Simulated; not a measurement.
## Geometry relaxation, with input and output: TaN (part 2 of 2)

The same run, continued: TaN (Cmmm, 6 atoms in the cell); DFT PBE, scalar-relativistic, plane waves, PAW, no spin polarisation; cutoff 420 eV, 4×4×6 k-mesh, Gaussian smearing of 0.1 eV. The structure was made by a generator, so it may or may not be a known phase.

Geometry of the input (Å; fractional positions):
```
2.6582  -4.4480  0.0000
2.6582  4.4480  0.0000
0.0000  0.0000  2.8685
Ta 0.0000  0.0000  0.0000
Ta 0.7089  0.2911  0.5000
Ta 0.2911  0.7089  0.5000
N  0.5000  0.5000  0.0000
N  -0.0000  0.5000  0.0000
N  0.5000  -0.0000  0.0000
```

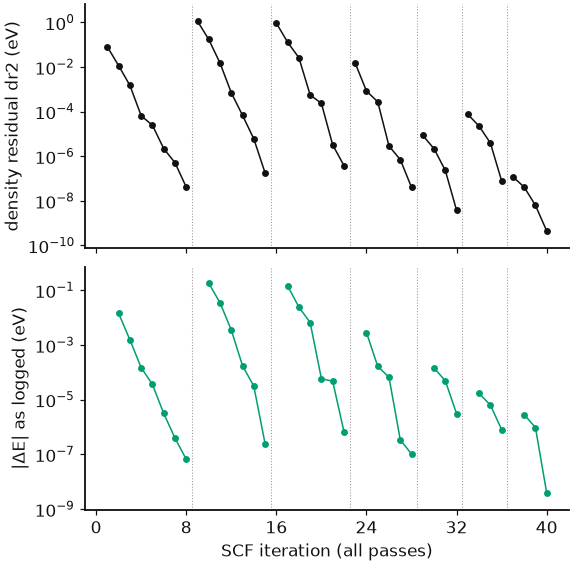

*Convergence of the self-consistent field: density residual dr2 and size of the energy change against the SCF iteration. The dotted lines part the SCF passes of the relaxation: geometry steps, rejected trials and re-solves on a re-selected basis.*

The 7 passes take 4 to 8 iterations each, 40 in all.

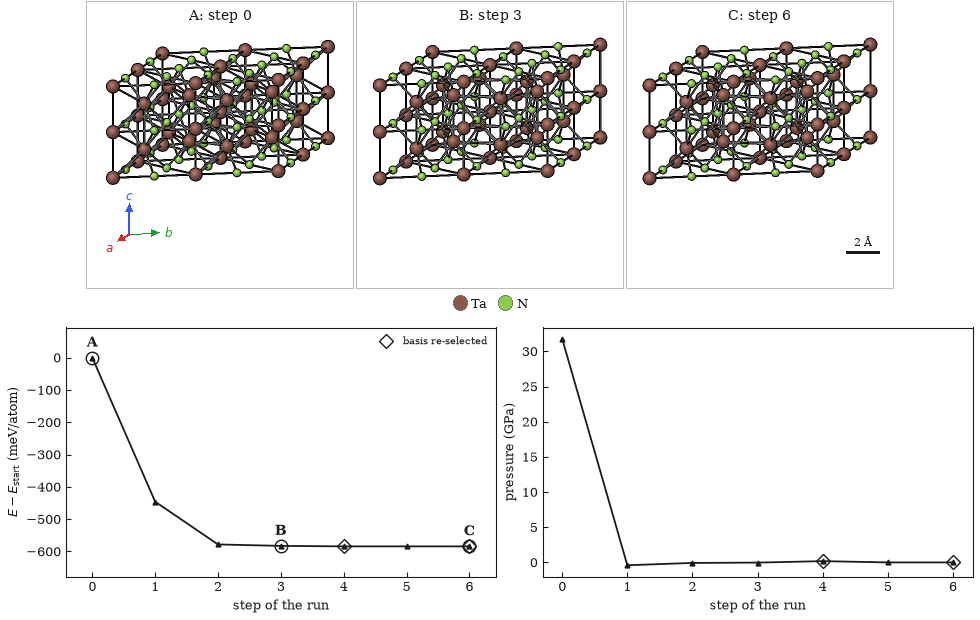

*Frames of the relaxation (ball-and-stick view of the cell of the calculation, repeated 2 × 2 × 2, seen slightly off an axis) above the curves, on which the letters mark them (the first geometry is step 0 here and step 1 in the log).*

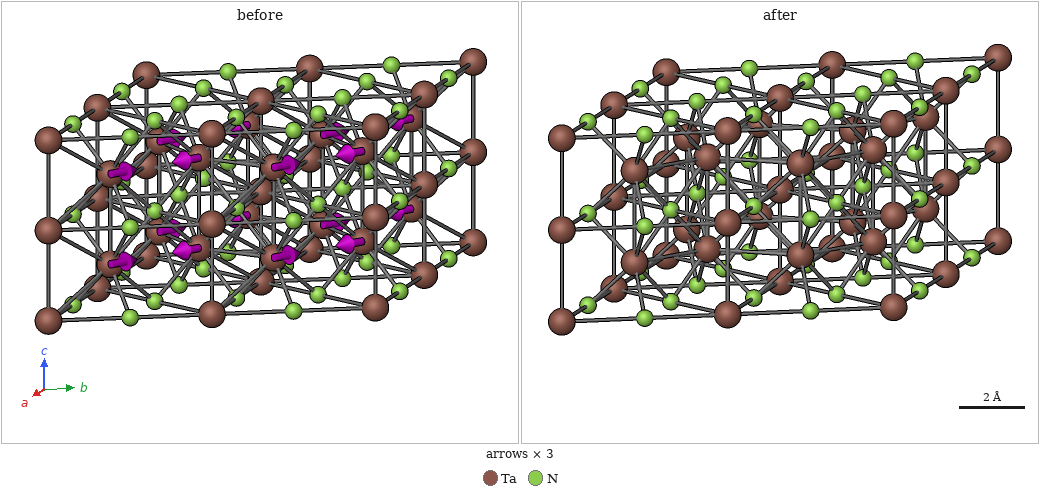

*Before (left) and after (right) the relaxation, at one scale (ball-and-stick view of the cell of the calculation, repeated 2 × 2 × 2, seen slightly off an axis). The pink arrows give the displacements (without the part carried along by the change of the cell), magnified 3 times.*

The largest moves relative to the cell, 0.39 Å, are those of Ta2 and Ta3. N stays in place. The volume changes by +3.6 %, with a = b 5.182 → 5.276 Å (+1.8 %), c 2.869 → 2.916 Å (+1.7 %), γ 118.3° → 120.0°. Distances before and after: Ta2–Ta3 3.717 → 3.046 Å, Ta1–Ta2 2.960 → 3.377 Å, Ta2–N4 2.348 → 2.108 Å, Ta2–N5 1.989 → 2.108 Å. Among the angles that change: Ta2–N4–Ta3 104.7° → 92.5°, Ta2–N4–Ta2 75.3° → 87.5°, Ta1–N6–Ta2 100.7° → 90.0°. The space group (tolerance 0.01 Å) goes from Cmmm (No. 65) to P6/mmm (No. 191). Over 4 geometry steps the energy falls by 584 meV per atom. The largest force component goes from 7.5 to 0.0012 eV/Å. Pressure: 31.78 GPa at the start and 0.00 GPa at the end. The energy change given includes the shifts at the re-selections in mid-walk, which come without any move. A last SCF at the same geometry on a re-selected plane-wave basis shifts the energy by next to nothing (0.0 meV per atom). (Atoms are counted from 1 in the order of the input.)

```
basis re-selected at this cell: Δ(F+E_penalty+E_count) = -2.261e-4 eV, ΔP = +0.001 GPa vs the last step (what re-selecting the basis moved, of the pressure what is left beyond the Pulay correction that the steps carried, after the strain that the cell walked since its last selection, with what the two solves' SCF thresholds leave and, on support functions, any second-order correction that the steps lacked; it is no measure of the basis error at this ecutwfc). This SCF's stress stands 6.70e-3 GPa from its target on what of the cell is left free (relax.cell.stress_tol is 4.00e-1 GPa) and its largest allowed force component is 1.19e-3 eV/Å (relax.f_tol is 4.00e-2 eV/Å): within both
SCF converged after 4 iterations
Free energy (F): -30953.055388 eV
Harris-Foulkes:  -30953.055388 eV  (|F-HF|=2.85e-9)
Internal energy: -30953.050212 eV  (E = F + TS)
E sigma→0 (E₀):  -30953.052800 eV
Entropy (-TS):   -0.005176 eV (-0.863 meV/atom)
Fermi energy:    18.945696 eV
--- Per-component energies (eV) ---
  E_band       = -252.825714
  E_kinetic    = 1493.147806
  E_local      = -2144.730056  (includes V_loc(G=0)·N_el)
  E_nonlocal   = 179.295080
  E_hartree    = 729.880539
  E_xc         = -837.269746
  E_vxc        = -843.652704  (∫ρ·V_xc dr)
  E_paw        = -25571.786014  (= ΣΔE_a)
  E_vpaw       = -396.647678  (= ΣTr[D̂ρ^β])
  E_aug_tail   = 0.000830  (compensation charges beyond the density's cutoff)
  E_ewald      = -4801.588651
  E_smearing   = -0.005176  (= −TS)
  E_closure    = 0.000000  (closes the sum)
  Σ components = -30953.055388   (vs F -30953.055388, Δ=0.00e0)
--- Forces (eV/Å), atoms counted from 1 ---
  atom   1  Ta     0.00000000    -0.00000000     0.00000000
  atom   2  Ta    -0.00000000     0.00118530     0.00000000
  atom   3  Ta     0.00000000    -0.00118530    -0.00000000
  atom   4  N      0.00000000     0.00000000     0.00000000
  atom   5  N      0.00000000     0.00000000     0.00000000
  atom   6  N     -0.00000000     0.00000000     0.00000000
  max |Σ_I F_I| component: 2.17e-19 eV/Å
--- Stress (GPa, compression-positive) ---
       -0.006700       0.000000       0.000000
        0.000000      -0.002378      -0.000000
        0.000000      -0.000000      -0.000086
  P = ⅓ Tr σ = -0.0031 GPa (-0.031 kbar)
--- Band table (eV; the first three rows and the last of 28) ---
  k-point 0: bands = ["-50.4170", "-50.3787", "-50.0611", "-17.2713", "-17.2712", "-16.9287", "-16.9287", "-16.6770", "-16.6200", "-16.6199", "-16.5622", "-15.8406", "0.6962", "3.7077", "3.7079", "8.8713", "11.8516", "11.8518", "12.9575", "12.9581", "13.4828", "15.7833", "15.8051", "15.8053", "16.3796", "16.7725", "17.6633", "17.6637", "19.7977", "19.7980", "19.8749", "20.9360", "20.9364"]
  k-point 1: bands = ["-50.4058", "-50.3678", "-50.0520", "-17.2347", "-17.2345", "-16.9099", "-16.8916", "-16.8916", "-16.7725", "-16.6137", "-16.6136", "-16.0033", "1.2648", "3.4724", "3.4727", "9.8215", "11.8465", "11.8466", "12.7237", "12.7240", "13.0180", "14.7709", "14.7711", "16.0024", "16.5114", "17.9121", "18.2004", "18.2007", "19.2108", "19.2109", "20.1743", "21.4056", "21.4059"]
  k-point 2: bands = ["-50.3832", "-50.3458", "-50.0339", "-17.3492", "-17.1732", "-17.1600", "-17.1599", "-16.8099", "-16.8099", "-16.6077", "-16.6077", "-16.3170", "2.5442", "3.0032", "3.0036", "11.1448", "11.3729", "11.3729", "12.0019", "12.4981", "12.4981", "14.4686", "14.4689", "16.7942", "17.1900", "17.1901", "18.2464", "19.1728", "19.1731", "20.3927", "21.2164", "21.7515", "21.7518"]
  k-point 27: bands = ["-50.3596", "-50.3472", "-50.0248", "-17.5089", "-17.4296", "-17.1443", "-17.0407", "-16.8610", "-16.7385", "-16.6123", "-16.5956", "-16.4525", "2.7966", "2.8929", "3.2886", "10.6255", "11.5734", "11.6016", "11.6633", "12.3632", "12.6338", "14.2008", "14.4926", "15.5441", "15.8733", "16.8316", "17.6375", "19.8842", "20.1476", "21.8792", "22.0604", "22.3876", "22.4495"]
--- Relaxed structure (5 steps of the walk, 5 accepted, 2 SCFs on fresh bases) ---
  F+E_penalty+E_count = -30953.05538842 eV   max|allowed force component| = 1.185e-3 eV/Å   (the final SCF, on the basis selected at the relaxed cell)
  cell:  # Å, volume = 70.2854 Å³
    - [2.6378894362702425, -4.568782045841953, -2.9714931642035294e-34]
    - [2.6378894362702425, 4.568782045841953, -2.9714931642035294e-34]
    - [-3.206552442219821e-34, -1.697142303717003e-86, 2.9159365632450918]
  atoms:
    - { symbol: Ta, position: [-1.7023282381122394e-34, -1.5579975188916176e-34, -4.49090592314925e-34] }
    - { symbol: Ta, position: [0.6666724071115064, 0.33332759288849356, 0.5] }
    - { symbol: Ta, position: [0.33332759288849356, 0.6666724071115064, 0.5] }
    - { symbol: N, position: [0.5, 0.5, 7.0908580772169685e-34] }
    - { symbol: N, position: [3.0053743077714584e-68, 0.5, 5.454304468469567e-34] }
    - { symbol: N, position: [0.5, 1.5006068054027786e-68, 2.978492598826064e-34] }
```

### Trajectory as extended XYZ (Å, eV, eV/Å), 7 frames, from step=1 to step=7
```
6
Lattice="2.6582 -4.4480 0.0000 2.6582 4.4480 0.0000 0.0000 0.0000 2.8685" Properties=species:S:1:pos:R:3:forces:R:3 step=1 energy=-30949.55013 pressure_GPa=31.78
Ta    0.0000    0.0000    0.0000    0.0000   0.0000   0.0000
Ta    2.6582   -1.8586    1.4343    0.0000   7.5158   0.0000
Ta    2.6582    1.8586    1.4343    0.0000  -7.5158   0.0000
N     2.6582    0.0000    0.0000    0.0000   0.0000   0.0000
N     1.3291    2.2240    0.0000    0.0000   0.0000   0.0000
N     1.3291   -2.2240    0.0000    0.0000   0.0000   0.0000
6
Lattice="2.6970 -4.4861 0.0000 2.6970 4.4861 0.0000 0.0000 0.0000 2.9416" Properties=species:S:1:pos:R:3:forces:R:3 step=2 energy=-30952.22480 pressure_GPa=-0.41
Ta    0.0000    0.0000    0.0000    0.0000   0.0000   0.0000
Ta    2.6970   -1.6780    1.4708    0.0000   4.0214   0.0000
Ta    2.6970    1.6780    1.4708    0.0000  -4.0214   0.0000
N     2.6970    0.0000    0.0000    0.0000   0.0000   0.0000
N     1.3485    2.2431    0.0000    0.0000   0.0000   0.0000
N     1.3485   -2.2431    0.0000    0.0000   0.0000   0.0000
6
Lattice="2.6609 -4.5251 0.0000 2.6609 4.5251 0.0000 0.0000 0.0000 2.9182" Properties=species:S:1:pos:R:3:forces:R:3 step=3 energy=-30953.01924 pressure_GPa=-0.07
Ta    0.0000    0.0000    0.0000    0.0000   0.0000   0.0000
Ta    2.6609   -1.4901    1.4591    0.0000  -0.7902   0.0000
Ta    2.6609    1.4901    1.4591    0.0000   0.7902   0.0000
N     2.6609    0.0000    0.0000    0.0000   0.0000   0.0000
N     1.3304    2.2625    0.0000    0.0000   0.0000   0.0000
N     1.3304   -2.2625    0.0000    0.0000   0.0000   0.0000
6
Lattice="2.6407 -4.5615 0.0000 2.6407 4.5615 0.0000 0.0000 0.0000 2.9156" Properties=species:S:1:pos:R:3:forces:R:3 step=4 energy=-30953.04608 pressure_GPa=-0.03
Ta    0.0000    0.0000    0.0000    0.0000   0.0000   0.0000
Ta    2.6407   -1.5215    1.4578    0.0000   0.0004   0.0000
Ta    2.6407    1.5215    1.4578    0.0000  -0.0004   0.0000
N     2.6407    0.0000    0.0000    0.0000   0.0000   0.0000
N     1.3204    2.2807    0.0000    0.0000   0.0000   0.0000
N     1.3204   -2.2807    0.0000    0.0000   0.0000   0.0000
6
Lattice="2.6407 -4.5615 0.0000 2.6407 4.5615 0.0000 0.0000 0.0000 2.9156" Properties=species:S:1:pos:R:3:forces:R:3 step=5 energy=-30953.05510 pressure_GPa=0.18
Ta    0.0000    0.0000    0.0000    0.0000   0.0000   0.0000
Ta    2.6407   -1.5215    1.4578    0.0000   0.0001   0.0000
Ta    2.6407    1.5215    1.4578    0.0000  -0.0001   0.0000
N     2.6407    0.0000    0.0000    0.0000   0.0000   0.0000
N     1.3204    2.2807    0.0000    0.0000   0.0000   0.0000
N     1.3204   -2.2807    0.0000    0.0000   0.0000   0.0000
6
Lattice="2.6379 -4.5688 0.0000 2.6379 4.5688 0.0000 0.0000 0.0000 2.9159" Properties=species:S:1:pos:R:3:forces:R:3 step=6 energy=-30953.05516 pressure_GPa=-0.00
Ta    0.0000    0.0000    0.0000    0.0000   0.0000   0.0000
Ta    2.6379   -1.5230    1.4580    0.0000   0.0012   0.0000
Ta    2.6379    1.5230    1.4580    0.0000  -0.0012   0.0000
N     2.6379    0.0000    0.0000    0.0000   0.0000   0.0000
N     1.3189    2.2844    0.0000    0.0000   0.0000   0.0000
N     1.3189   -2.2844    0.0000    0.0000   0.0000   0.0000
6
Lattice="2.6379 -4.5688 0.0000 2.6379 4.5688 0.0000 0.0000 0.0000 2.9159" Properties=species:S:1:pos:R:3:forces:R:3 step=7 energy=-30953.05539 pressure_GPa=-0.00
Ta    0.0000    0.0000    0.0000    0.0000   0.0000   0.0000
Ta    2.6379   -1.5230    1.4580    0.0000   0.0012   0.0000
Ta    2.6379    1.5230    1.4580    0.0000  -0.0012   0.0000
N     2.6379    0.0000    0.0000    0.0000   0.0000   0.0000
N     1.3189    2.2844    0.0000    0.0000   0.0000   0.0000
N     1.3189   -2.2844    0.0000    0.0000   0.0000   0.0000
```

### Results in brief

| quantity | value |
| --- | --- |
| outcome | converged |
| space group (tolerance 0.01 Å) | Cmmm (65) → P6/mmm (191) |
| electrons treated | 54 |
| free energy | −30953.0554 eV |
| Fermi energy | 18.946 eV |
| gap on the k-point mesh | none (metallic) |
| pressure | 0.00 GPa |
| final volume | 70.29 Å³ |
| largest force (length of the vector) at the end | 0.001 eV/Å |
| final cell | a = 5.276 Å, b = 5.276 Å, c = 2.916 Å, α = 90.00°, β = 90.00°, γ = 120.00° |
| hardware | 1 thread of Intel Xeon @ 2.50GHz (Skylake/Cascade Lake), 189 GiB of memory available, shared host |
| wall time | 58 s |
| peak memory | 0.39 GiB |

### Remarks

Spin–orbit coupling is left out, which matters for Ta.
